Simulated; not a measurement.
System: zincblende RbBr, space group F-43m, 2 atoms in the primitive cell, relaxed with r2SCAN; cubic a = 7.739 Å. Starting point: PBE, built-in PAW set, no spin polarisation, no spin-orbit coupling, 4×4×4 k mesh, 420 eV cutoff, fixed occupations. Many-body step: G0W0 with empty bands 345, screening cutoff 120 eV and frequency treatment contour deformation.

In PBE the smallest gap over these k points is 4.08 eV, with direct gaps of 4.16 eV at Γ, 5.92 eV at X and 6.06 eV at W.

What does G0W0 give?

Over the k points that were corrected, the smallest gap goes from 4.08 eV in PBE (X to Γ) to 6.82 eV in G0W0 (X to Γ), a change of +2.74 eV (+67 %). Counted from the valence top, the lowest empty level moves by +2.74 eV at Γ, +2.78 eV at X and +2.82 eV at W; over the 8 points that were corrected the shifts run from +2.74 to +2.94 eV: a spread of 0.20 eV on a mean of 2.81 eV, so one scissor shift describes this level only roughly. The quasiparticle weight (renormalisation factor) lies between 0.80 and 0.88 for the top filled and first empty levels.

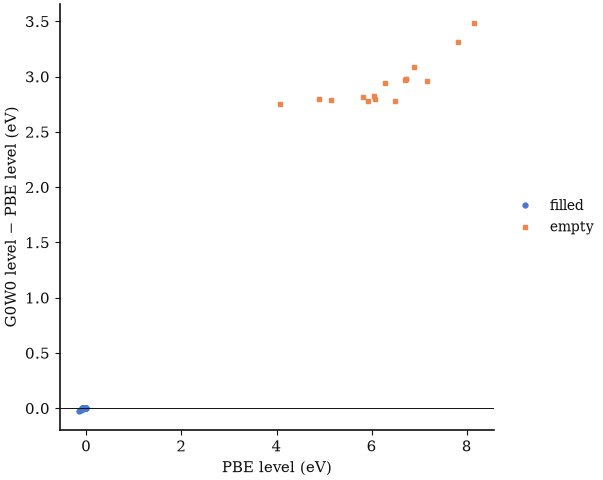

Change of each level from PBE to G0W0 against its PBE energy, both sets counted from their own valence top.

| k point | PBE direct gap (eV) | G0W0 direct gap (eV) |
| --- | --- | --- |
| Γ | 4.16 | 6.91 |
| X | 5.92 | 8.70 |
| W | 6.06 | 8.88 |

Spin-orbit coupling is left out, which matters for Br. The usual form of RbBr is rocksalt. Bands, cutoffs and mesh are finite, so these values aren't at the basis limit.

The run behind this (2 atoms in its input) took 1.8 min of wall time on 2 threads (processor not recorded). Launch command: `dft run input.yaml --threads 2 --pin off --max-ram 2211MiB --backend cpu --events-out ev --progress --plain --runs-dir out`. The program was a development build.
